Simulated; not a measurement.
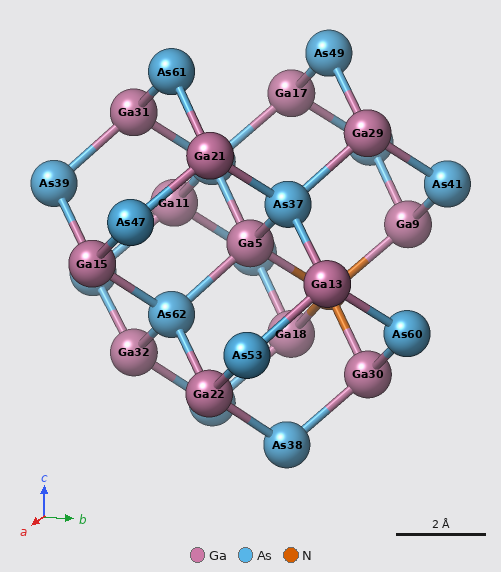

Starting structure of crystalline Ga₃₂As₃₀N₂ (a generated structure, set up in P1). A ball-and-stick model of the atoms within 5.0 Å of the atom that moves most (axes of the cell of the calculation (origin shifted)), seen slightly off an axis.

Computed with DFT, PBEsol, PAW, plane waves.

(plane-wave cutoff 420 eV; k-point mesh 1 × 1 × 1; mesh shifted by (0.5, 0.5, 0.5); no spin polarisation; cell relaxed at fixed shape; force threshold 0.03 eV/Å; at most 80 steps)

```
CELL_PARAMETERS angstrom
11.18057 0.00000 0.00000
0.00000 11.18057 0.00000
0.00000 0.00000 11.18057
ATOMIC_POSITIONS crystal
Ga 0.99930 0.99779 0.99712
Ga 0.00294 0.00057 0.49966
Ga 0.99873 0.49732 0.99939
Ga 0.99935 0.49941 0.49903
Ga 0.49845 0.99939 0.99908
Ga 0.50225 0.00159 0.50049
Ga 0.50213 0.49774 0.99776
Ga 0.50219 0.50063 0.50046
Ga 0.25128 0.24939 0.99782
Ga 0.24799 0.24994 0.50119
Ga 0.25250 0.75201 0.99891
Ga 0.24816 0.74736 0.50272
Ga 0.74756 0.25002 0.00010
Ga 0.74803 0.24666 0.49735
Ga 0.75159 0.75115 0.99929
Ga 0.74729 0.74908 0.49914
Ga 0.25152 0.00124 0.24885
Ga 0.24790 0.99937 0.74664
Ga 0.24486 0.50100 0.25131
Ga 0.24937 0.50085 0.75021
Ga 0.75120 0.00207 0.24612
Ga 0.75100 0.00007 0.75072
Ga 0.75064 0.49869 0.24998
Ga 0.74982 0.50354 0.74747
Ga 0.00044 0.25080 0.24735
Ga 0.00032 0.24735 0.75130
Ga 0.99744 0.74998 0.24817
Ga 0.99914 0.75049 0.75395
Ga 0.49911 0.24958 0.25070
Ga 0.49941 0.25035 0.74861
Ga 0.50189 0.75268 0.25093
Ga 0.50169 0.75304 0.75093
As 0.12342 0.12387 0.12513
As 0.12505 0.12704 0.62617
As 0.12190 0.62469 0.12696
As 0.12298 0.62770 0.62183
As 0.62092 0.12255 0.12251
As 0.62591 0.12167 0.62293
As 0.62565 0.62609 0.12319
As 0.62667 0.62694 0.62438
As 0.37210 0.37517 0.12389
As 0.37118 0.37528 0.62568
As 0.37533 0.87576 0.12697
As 0.37327 0.87507 0.62416
As 0.87662 0.37435 0.12578
As 0.87340 0.37503 0.62439
As 0.87477 0.87589 0.12752
As 0.87482 0.87504 0.62365
As 0.37397 0.12349 0.37437
As 0.37333 0.62508 0.37373
As 0.37788 0.62307 0.87405
As 0.87582 0.12393 0.37588
As 0.87598 0.12385 0.87311
As 0.87574 0.62624 0.37828
As 0.87193 0.62591 0.87546
As 0.12509 0.37387 0.37616
As 0.12398 0.87306 0.37752
As 0.12248 0.87530 0.87336
As 0.62526 0.37577 0.37799
As 0.62340 0.37660 0.87639
As 0.62291 0.87530 0.37741
As 0.62847 0.87726 0.87337
N 0.37186 0.12287 0.87635
N 0.12180 0.37376 0.87549
```

### Where does the relaxation end?

The largest move relative to the cell is that of Ga5, 0.44 Å along [−1 1 −1]. Largest moves by element: Ga 0.44 Å, As 0.16 Å, N 0.14 Å. Cell: a = b = c 11.181 → 11.187 Å (+0.1 %). Volume +0.2 %. Among the contacts that change: Ga30–N63 2.471 → 2.043 Å, Ga18–N63 2.435 → 2.043 Å, Ga5–N63 2.407 → 2.085 Å, Ga9–N63 2.380 → 2.143 Å. Bond angles that change, for instance: As43–Ga5–As62 111.1° → 99.6°, Ga5–As62–Ga15 109.2° → 119.2°, As37–Ga5–As62 108.3° → 99.6°. The space group (tolerance 0.01 Å) goes from P1 (No. 1) to Cmm2 (No. 35). Over 6 geometry steps the energy falls by 4.197 eV per cell of the calculation. Largest force component: 2.5 eV/Å at the start, 0.0076 eV/Å at the end. The pressure goes from 1.24 to 0.00 GPa.

After the run, drawn alike:

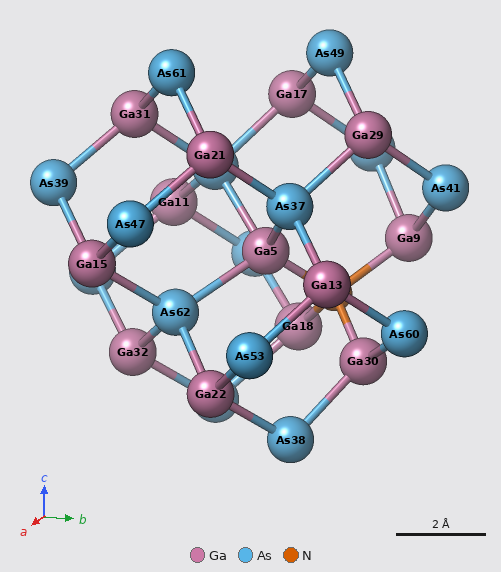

Cost: the run behind this (64 atoms in its input) needed 11 s (wall time) on one NVIDIA GB300 GPU, with 8 threads of Arm Neoverse V2. The host was shared, so the time is rough. The program was a development build.
